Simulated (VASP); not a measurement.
Single-point calculation of TiO₂ (part 2 of 2)

Continued. System: TiO₂ (P1, 3 atoms in the cell). Method: DFT, PBE, plane waves, PAW (VASP 6.6.1); cutoff 520 eV, 8×8×8 k-mesh, Fermi–Dirac smearing of 0.02 eV. The structure was built on a prototype by a generator. It belongs to a series of runs on one base structure; here: strained and displaced.

Geometry of the input (Å; fractional positions):
```
0.0089  2.3849  2.3846
2.4081  -0.0257  2.4191
2.3724  2.3837  0.0101
Ti 0.9720  0.0561  0.9382
O  0.1835  0.2457  0.2435
O  0.8127  0.7459  0.7090
```

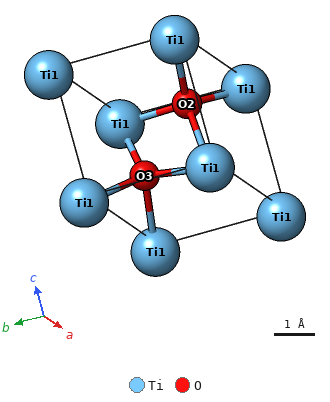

Figure 1. The structure as given in the input (ball-and-stick view of the cell of the calculation, set on other vectors, seen at an oblique angle; atoms are numbered from 1 in the order of the input).

Parts of OUTCAR, continued
```
  -0.25000000  0.37500000  0.37500000       0.004
  -0.12500000  0.37500000  0.37500000       0.004
   0.00000000  0.50000000  0.37500000       0.004
   0.12500000  0.50000000  0.37500000       0.004
   0.25000000  0.50000000  0.37500000       0.004
   0.37500000  0.50000000  0.37500000       0.004
   0.50000000  0.50000000  0.37500000       0.004
  -0.37500000  0.50000000  0.37500000       0.004
  -0.25000000  0.50000000  0.37500000       0.004
  -0.12500000  0.50000000  0.37500000       0.004
   0.00000000 -0.37500000  0.37500000       0.004
   0.12500000 -0.37500000  0.37500000       0.004
   0.25000000 -0.37500000  0.37500000       0.004
   0.37500000 -0.37500000  0.37500000       0.004
   0.50000000 -0.37500000  0.37500000       0.004
  -0.37500000 -0.37500000  0.37500000       0.004
  -0.25000000 -0.37500000  0.37500000       0.004
  -0.12500000 -0.37500000  0.37500000       0.004
   0.00000000 -0.25000000  0.37500000       0.004
   0.12500000 -0.25000000  0.37500000       0.004
   0.25000000 -0.25000000  0.37500000       0.004
   0.37500000 -0.25000000  0.37500000       0.004
   0.50000000 -0.25000000  0.37500000       0.004
  -0.37500000 -0.25000000  0.37500000       0.004
  -0.25000000 -0.25000000  0.37500000       0.004
  -0.12500000 -0.25000000  0.37500000       0.004
   0.00000000 -0.12500000  0.37500000       0.004
   0.12500000 -0.12500000  0.37500000       0.004
   0.25000000 -0.12500000  0.37500000       0.004
   0.37500000 -0.12500000  0.37500000       0.004
   0.50000000 -0.12500000  0.37500000       0.004
  -0.37500000 -0.12500000  0.37500000       0.004
  -0.25000000 -0.12500000  0.37500000       0.004
  -0.12500000 -0.12500000  0.37500000       0.004
   0.00000000 -0.00000000  0.50000000       0.002
   0.12500000 -0.00000000  0.50000000       0.004
   0.25000000 -0.00000000  0.50000000       0.004
   0.37500000  0.00000000  0.50000000       0.004
   0.50000000 -0.00000000  0.50000000       0.002
   0.00000000  0.12500000  0.50000000       0.004
   0.12500000  0.12500000  0.50000000       0.004
   0.25000000  0.12500000  0.50000000       0.004
   0.37500000  0.12500000  0.50000000       0.004
   0.50000000  0.12500000  0.50000000       0.004
  -0.37500000  0.12500000  0.50000000       0.004
  -0.25000000  0.12500000  0.50000000       0.004
  -0.12500000  0.12500000  0.50000000       0.004
   0.00000000  0.25000000  0.50000000       0.004
   0.12500000  0.25000000  0.50000000       0.004
   0.25000000  0.25000000  0.50000000       0.004
   0.37500000  0.25000000  0.50000000       0.004
   0.50000000  0.25000000  0.50000000       0.004
  -0.37500000  0.25000000  0.50000000       0.004
  -0.25000000  0.25000000  0.50000000       0.004
  -0.12500000  0.25000000  0.50000000       0.004
   0.00000000  0.37500000  0.50000000       0.004
   0.12500000  0.37500000  0.50000000       0.004
   0.25000000  0.37500000  0.50000000       0.004
   0.37500000  0.37500000  0.50000000       0.004
   0.50000000  0.37500000  0.50000000       0.004
  -0.37500000  0.37500000  0.50000000       0.004
  -0.25000000  0.37500000  0.50000000       0.004
  -0.12500000  0.37500000  0.50000000       0.004
   0.00000000  0.50000000  0.50000000       0.002
   0.12500000  0.50000000  0.50000000       0.004
   0.25000000  0.50000000  0.50000000       0.004
   0.37500000  0.50000000  0.50000000       0.004
   0.50000000  0.50000000  0.50000000       0.002

 E-fermi :   8.1760

 k-point     1 :       0.0000    0.0000    0.0000
  band No.  band energies     occupation
      1     -50.0702      2.00000
      2     -26.2402      2.00000
      3     -26.1775      2.00000
      4     -26.1670      2.00000
      5     -12.5079      2.00000
      6      -8.4142      2.00000
      7       1.0663      2.00000
      8       1.1297      2.00000
      9       2.1299      2.00000
     10       5.8436      2.00000
     11       6.2073      2.00000
     12       6.9348      2.00000
     13       8.8485      0.00000
     14       9.2731      0.00000
     15      12.0269      0.00000
     16      13.0679      0.00000
     17      13.6489      0.00000
     18      15.2498      0.00000
     19      21.5872      0.00000

 k-point     2 :       0.1250    0.0000   -0.0000
  band No.  band energies     occupation
      1     -50.0668      2.00000
      2     -26.2732      2.00000
      3     -26.1819      2.00000
      4     -26.1718      2.00000
      5     -12.3712      2.00000
      6      -8.5610      2.00000
      7       1.0925      2.00000
      8       1.2081      2.00000
      9       2.4166      2.00000
     10       5.6051      2.00000
     11       6.0033      2.00000
     12       6.6767      2.00000
     13       9.0468      0.00000
     14       9.3632      0.00000
     15      11.7886      0.00000
     16      13.0859      0.00000
     17      13.6090      0.00000
     18      15.6083      0.00000
     19      21.7633      0.00000

 k-point     3 :       0.2500    0.0000   -0.0000
  band No.  band energies     occupation
      1     -50.0587      2.00000
      2     -26.3521      2.00000
      3     -26.1930      2.00000
      4     -26.1826      2.00000
      5     -12.0379      2.00000
      6      -8.8860      2.00000
      7       1.1498      2.00000
      8       1.4591      2.00000
      9       2.9189      2.00000
     10       5.2317      2.00000
     11       5.6056      2.00000
     12       6.2760      2.00000
     13       9.2575      0.00000
     14       9.4714      0.00000
     15      11.0619      0.00000
     16      13.0671      0.00000
     17      13.5194      0.00000
     18      16.8007      0.00000
     19      21.8592      0.00000

 k-point     4 :       0.3750   -0.0000    0.0000
  band No.  band energies     occupation
      1     -50.0505      2.00000
      2     -26.4291      2.00000
      3     -26.2044      2.00000
      4     -26.1929      2.00000
      5     -11.7010      2.00000
      6      -9.1709      2.00000
      7       1.2200      2.00000
      8       1.7173      2.00000
      9       3.1694      2.00000
     10       5.0566      2.00000
     11       5.3010      2.00000
     12       6.0794      2.00000
     13       9.2529      0.00000
     14       9.4000      0.00000
     15      10.4714      0.00000
     16      13.0512      0.00000
     17      13.4662      0.00000
     18      18.0582      0.00000
     19      22.0214      0.00000

 k-point     5 :       0.5000    0.0000   -0.0000
  band No.  band energies     occupation
      1     -50.0472      2.00000
      2     -26.4605      2.00000
      3     -26.2092      2.00000
      4     -26.1970      2.00000
      5     -11.5618      2.00000
      6      -9.2765      2.00000
      7       1.2491      2.00000
      8       1.8228      2.00000
      9       3.2108      2.00000
     10       5.0419      2.00000
     11       5.1568      2.00000
     12       6.0458      2.00000
     13       9.2283      0.00000
     14       9.2950      0.00000
     15      10.3208      0.00000
     16      13.0508      0.00000
     17      13.4584      0.00000
     18      18.5138      0.00000
     19      22.2611      0.00000

 [... the levels of 254 k-points are left out ...]

 k-point   260 :       0.5000    0.5000    0.5000
  band No.  band energies     occupation
      1     -50.0428      2.00000
      2     -26.5072      2.00000
      3     -26.2688      2.00000
      4     -26.2213      2.00000
      5     -10.5175      2.00000
      6     -10.0863      2.00000
      7       2.5246      2.00000
      8       3.2267      2.00000
      9       3.4253      2.00000
     10       3.7363      2.00000
     11       4.6142      2.00000
     12       5.2649      2.00000
     13       9.1435      0.00000
     14       9.3693      0.00000
     15      10.6780      0.00000
     16      11.7974      0.00000
     17      12.5693      0.00000
     18      16.9420      0.00000
     19      21.3833      0.00000

  Total        2.7128501      3.3228494      4.4851420      2.0957651     -1.2328401      1.4311154
  in kB      158.5651958    194.2194520    262.1550742    122.4967778    -72.0590980     83.6482265
  external PRESSURE =     204.9799073 kB  Pullay stress =       0.0000000 kB

 POSITION                                       TOTAL-FORCE (eV/Angst)
 -----------------------------------------------------------------------------------
      2.36953      4.55307      2.46302         0.469028      0.244382     -0.381937
      1.17098      1.01175      1.03441        -0.498998      1.742617      3.314903
      3.48547      3.60908      3.74953         0.029970     -1.986999     -2.932966
 -----------------------------------------------------------------------------------
    total drift:                               -0.000035     -0.000282      0.000266

  FREE ENERGIE OF THE ION-ELECTRON SYSTEM (eV)
  ---------------------------------------------------
  free  energy   TOTEN  =       -25.2843926613 eV

  energy  without entropy=      -25.2843926613  energy(sigma->0) =      -25.28439266
```

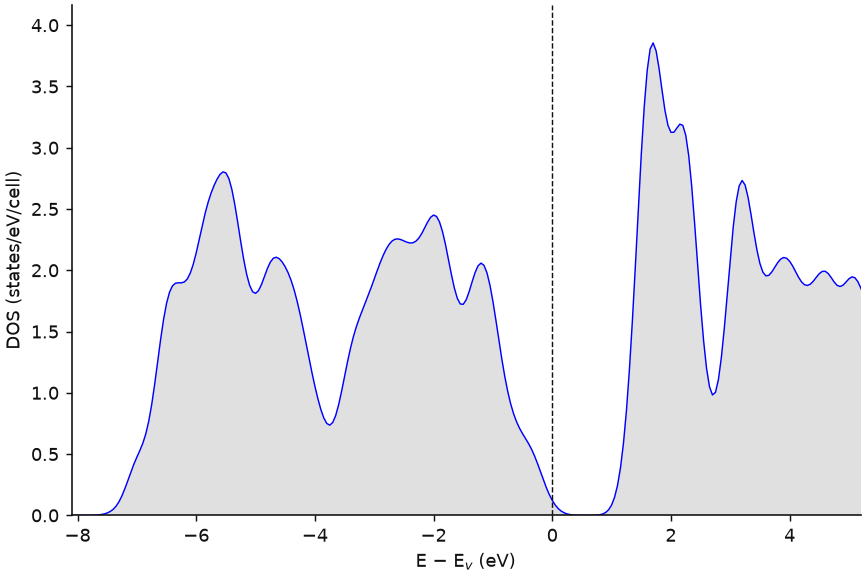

Figure 2. Density of states (the curve is built from the levels of the k mesh with Gaussians 0.4 eV wide, which also blur the band edges), with energies from the valence-band top. There is a gap of 1.20 eV on the k-point mesh. Small ripples come from the finite k-point mesh.

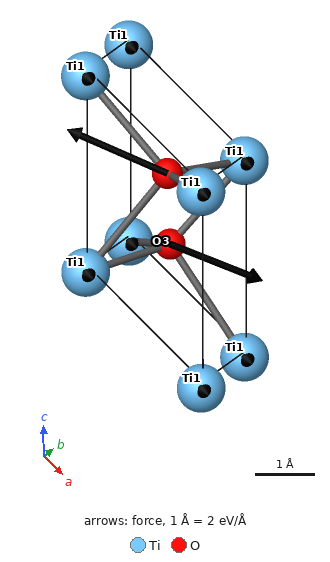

Figure 3. Forces on the atoms as black arrows (ball-and-stick view of the cell of the calculation, set on other vectors, seen slightly off an axis; atoms are numbered from 1 in the order of the input). The largest act on O2 (3.78 eV/Å); O3 (3.54 eV/Å). The geometry is not a stationary point of this energy.

Results in brief

| quantity | value |
| --- | --- |
| outcome | converged |
| space group (tolerance 0.01 Å) | P1 (1) |
| electrons treated | 24 |
| free energy | −25.2844 eV |
| Fermi energy | 8.176 eV |
| band gap | 1.20 eV |
| pressure | 20.50 GPa |
| largest force (length of the vector) | 3.778 eV/Å |

Remarks

The cell is under a pressure of 20 GPa at this level, so it is not at its volume of zero pressure.

Hardware used: one MPI rank of Intel Xeon Platinum 8488C.
